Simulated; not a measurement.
**GeSi: one change and its effect**

System: GeSi (I-4m2, 2 atoms in the cell).
Method of run A: DFT, r2SCAN, plane waves, PAW, no spin polarisation.

The structure was built on a prototype by a generator. The geometry comes from this level: r2SCAN (a point of a series of strains). Text and figures count atoms from 1; the logs count them from 0 in places.

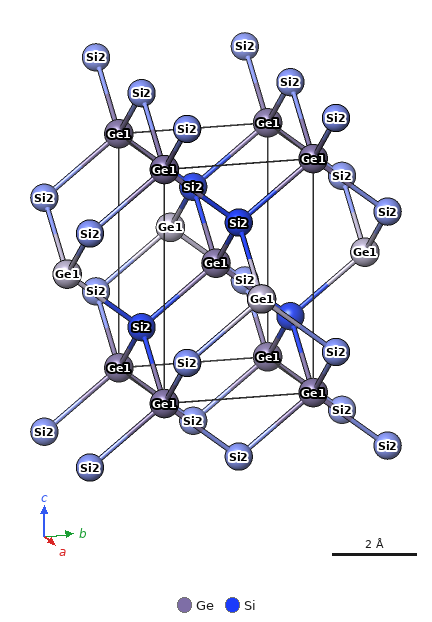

Figure 1. The structure as given in the input (ball-and-stick view of the cell 2 times as large as that of the calculation, set on its symmetry axes, seen slightly off an axis; neighbours outside the cell are drawn fainter; atoms are numbered from 1 in the order of the input).

Input, run A:
```yaml
crystal:
  lattice:
    - [0.0, 2.6251204848, 2.8751692648]
    - [2.6251204848, 0.0, 2.8751692648]
    - [2.6251204848, 2.6251204848, 0.0]
  atoms:
    - { symbol: Ge, position: [0.0, 0.0, 0.0] }
    - { symbol: Si, position: [0.25, 0.25, 0.25] }
kpoints:
  mp_grid: { grid: [8, 8, 8] }
  band_path:
    path:
      - [0.0, 0.0, 0.0]
      - [-0.5, -0.5, 0.0]
      - [-0.375, -0.375, 0.25]
      - [-0.375, 0.0, 0.375]
      - [0.0, 0.0, 0.5]
      - [-0.5, -0.25, 0.25]
      - [-0.4, -0.4, 0.0]
    npoints: 1
hamiltonian:
  xc: r2scan
scf:
  occupations: { method: fermi_dirac, width: 0.02 }
  n_extra_bands: 4
output:
  forces: true
  stress: true
  eigenvalues: true
```

Hardware: 4 threads of an Arm (aarch64) CPU, shared host.

Output, shortened to warnings, some set-up lines, iterations and results (run A):
```
Basis set: ecut = 500 eV, 1007 PW (Γ), exchange–correlation on 120×120×120 points (64 copies of the dense FFT grid, shifted against one another)
Symmetry: 8 space group operations
k-points: 59 of 512 (time reversal used)
Initial density: superposition of atomic densities (neutral atoms: chi_scale 0, normalization atom), corrected by the library's trained network
[...]
SCF iter   1: F=—  HF=-4941.789138 eV  |F-HF|=—  |Δ(HF+E_count)|=         —  Δρ=5.74e-3  dr2=1.22e-2  dr2_τ=1.04e-2  ethr=1.77e-3  ⟨swp⟩=6.2  Hψ=5060  notcnv=0
SCF iter   2: F=—  HF=-4941.802720 eV  |F-HF|=—  |Δ(HF+E_count)|=   1.36e-2  Δρ=2.12e-3  dr2=1.33e-3  dr2_τ=2.98e-5  ethr=6.79e-5  ⟨swp⟩=2.8  Hψ=2086  notcnv=0
SCF iter   3: F=—  HF=-4941.802411 eV  |F-HF|=—  |Δ(HF+E_count)|=   3.08e-4  Δρ=1.23e-3  dr2=3.25e-4  dr2_τ=3.06e-6  ethr=7.40e-6  ⟨swp⟩=2.0  Hψ=1530  notcnv=0
SCF iter   4: F=—  HF=-4941.802494 eV  |F-HF|=—  |Δ(HF+E_count)|=   8.23e-5  Δρ=1.05e-4  dr2=5.59e-6  dr2_τ=9.26e-8  ethr=1.81e-6  ⟨swp⟩=1.9  Hψ=991  notcnv=0
SCF iter   5: F=—  HF=-4941.802492 eV  |F-HF|=—  |Δ(HF+E_count)|=   1.46e-6  Δρ=3.35e-5  dr2=2.52e-7  dr2_τ=1.58e-9  ethr=3.11e-8  ⟨swp⟩=3.0  Hψ=1302  notcnv=0
SCF iter   6: F=-4941.802492 eV  HF=-4941.802492 eV  |F-HF|=7.09e-8  |Δ(HF+E_count)|=   7.31e-9  Δρ=1.47e-5  dr2=5.67e-8  dr2_τ=7.25e-10  ethr=5.56e-10  ⟨swp⟩=5.4  Hψ=3666  …
SCF 1 converged in 6 iterations: F = -4941.802492 eV  dr2 = 5.67e-8
NSCF: frozen V_eff on 7 k-points
SCF converged after 6 iterations
Free energy (F): -4941.802492 eV
Harris-Foulkes:  -4941.802492 eV  (|F-HF|=7.09e-8)
Internal energy: -4941.802427 eV  (E = F + TS)
E sigma→0 (E₀):  -4941.802460 eV
Entropy (-TS):   -0.000065 eV (-0.032 meV/atom)
Fermi energy:    8.606547 eV
--- Per-component energies (eV) ---
  E_band       = -147.392274
  E_kinetic    = 153.921121
  E_local      = -2597.675792  (includes V_loc(G=0)·N_el)
  E_nonlocal   = 446.094477
  E_hartree    = 1146.511402
  E_xc         = -121.831162
  E_vxc        = -119.332337  (∫ρ·V_xc dr)
  E_paw        = -2554.185824  (= ΣΔE_a)
  E_vpaw       = -329.239329  (= ΣTr[D̂ρ^β])
  E_aug_tail   = 0.000023  (compensation charges beyond the density's cutoff)
  E_vtau       = 5.806633  (kinetic-family band-sum trace: ∫τ·v_τ [+ j·A + Jᵃ·Aᵃ] dr)
  E_ewald      = -1413.474473
  E_core_change = -1.162199  (= ΣΔE_core)
  E_smearing   = -0.000065  (= −TS)
  E_closure    = -0.000000  (closes the sum)
  Σ components = -4941.802492   (vs F -4941.802492, Δ=0.00e0)
--- Forces (eV/Å), atoms counted from 1 ---
  atom   1  Ge     0.00000000     0.00000000     0.00000000
  atom   2  Si    -0.00000000    -0.00000000     0.00000000
  max |Σ_I F_I| component: 8.33e-17 eV/Å
--- Stress (GPa, compression-positive) ---
       10.546554      -0.000000       0.000000
       -0.000000      10.546554       0.000000
        0.000000       0.000000      -0.002670
  P = ⅓ Tr σ = 7.0301 GPa (70.301 kbar)
```

The input of run B differs as follows (lines with − go, lines with + come):
```diff
-  xc: r2scan
+  xc: pbe
```

Predict how the results change.

The total energies belong to different methods, so their difference says nothing on which is more stable or more accurate. The gap of 0.14 eV on the mesh closes. The pressure goes from 7.03 to 9.24 GPa. The functional changes from r2SCAN to PBE. The number of SCF iterations is the same. The default cutoff goes from 500 to 420 eV with the change. The plane waves at Γ go from 1007 to 773.

Output, shortened to warnings, some set-up lines, iterations and results (run B):
```
Basis set: ecut = 420 eV, 773 PW (Γ), exchange–correlation on 54×54×50 points (8 copies of the dense FFT grid, shifted against one another)
Symmetry: 8 space group operations
k-points: 59 of 512 (time reversal used)
Initial density: superposition of atomic densities (neutral atoms: chi_scale 0, normalization atom), corrected by the library's trained network
[...]
SCF iter   1: F=—  HF=-4930.556262 eV  |F-HF|=—  |Δ(HF+E_count)|=         —  Δρ=1.02e-3  dr2=6.00e-4  ethr=1.77e-3  ⟨swp⟩=6.1  Hψ=4959  notcnv=0
SCF iter   2: F=—  HF=-4930.555898 eV  |F-HF|=—  |Δ(HF+E_count)|=   3.64e-4  Δρ=7.60e-4  dr2=8.66e-5  ethr=3.33e-6  ⟨swp⟩=2.1  Hψ=1862  notcnv=0
SCF iter   3: F=—  HF=-4930.555879 eV  |F-HF|=—  |Δ(HF+E_count)|=   1.91e-5  Δρ=2.80e-4  dr2=1.51e-5  ethr=4.81e-7  ⟨swp⟩=2.0  Hψ=1062  notcnv=0
SCF iter   4: F=—  HF=-4930.555888 eV  |F-HF|=—  |Δ(HF+E_count)|=   8.38e-6  Δρ=8.90e-5  dr2=2.03e-6  ethr=8.37e-8  ⟨swp⟩=2.0  Hψ=1002  notcnv=0
SCF iter   5: F=—  HF=-4930.555889 eV  |F-HF|=—  |Δ(HF+E_count)|=   1.11e-6  Δρ=1.95e-5  dr2=7.33e-8  ethr=1.13e-8  ⟨swp⟩=2.0  Hψ=1297  notcnv=0
SCF iter   6: F=-4930.555889 eV  HF=-4930.555889 eV  |F-HF|=3.21e-9  |Δ(HF+E_count)|=   1.24e-8  Δρ=2.66e-6  dr2=1.69e-9  ethr=4.07e-10  ⟨swp⟩=4.6  Hψ=3102  notcnv=0
SCF 1 converged in 6 iterations: F = -4930.555889 eV  dr2 = 1.69e-9
NSCF: frozen V_eff on 7 k-points
SCF converged after 6 iterations
Free energy (F): -4930.555889 eV
Harris-Foulkes:  -4930.555889 eV  (|F-HF|=3.21e-9)
Internal energy: -4930.555581 eV  (E = F + TS)
E sigma→0 (E₀):  -4930.555735 eV
Entropy (-TS):   -0.000307 eV (-0.154 meV/atom)
Fermi energy:    8.606216 eV
--- Per-component energies (eV) ---
  E_band       = -137.417940
  E_kinetic    = 154.169891
  E_local      = -2595.849477  (includes V_loc(G=0)·N_el)
  E_nonlocal   = 445.797053
  E_hartree    = 1144.029129
  E_xc         = -131.850684
  E_vxc        = -112.832502  (∫ρ·V_xc dr)
  E_paw        = -2533.377388  (= ΣΔE_a)
  E_vpaw       = -316.762053  (= ΣTr[D̂ρ^β])
  E_aug_tail   = 0.000368  (compensation charges beyond the density's cutoff)
  E_ewald      = -1413.474473
  E_smearing   = -0.000307  (= −TS)
  E_closure    = 0.000000  (closes the sum)
  Σ components = -4930.555889   (vs F -4930.555889, Δ=0.00e0)
--- Forces (eV/Å), atoms counted from 1 ---
  atom   1  Ge     0.00000000     0.00000000    -0.00000000
  atom   2  Si    -0.00000000     0.00000000     0.00000000
  max |Σ_I F_I| component: 5.55e-17 eV/Å
--- Stress (GPa, compression-positive) ---
       12.273408      -0.000000       0.000000
       -0.000000      12.273408       0.000000
       -0.000000       0.000000       3.174594
  P = ⅓ Tr σ = 9.2405 GPa (92.405 kbar)
```

The two runs side by side:

| quantity | run A | run B |
| --- | --- | --- |
| outcome | converged | converged |
| free energy per atom (eV) | −2470.9012 | −2465.2779 |
| gap on the mesh (eV) | 0.14 | 0.00 |
| pressure (GPa) | 7.03 | 9.24 |
| largest force (eV/Å) | 0.000 | 0.000 |
| SCF iterations | 6 | 6 |
| irreducible k-points | 59 | 59 |
| plane waves at Γ | 1007 | 773 |
| wall time (shared host) | 2.6 s | 1.2 s |
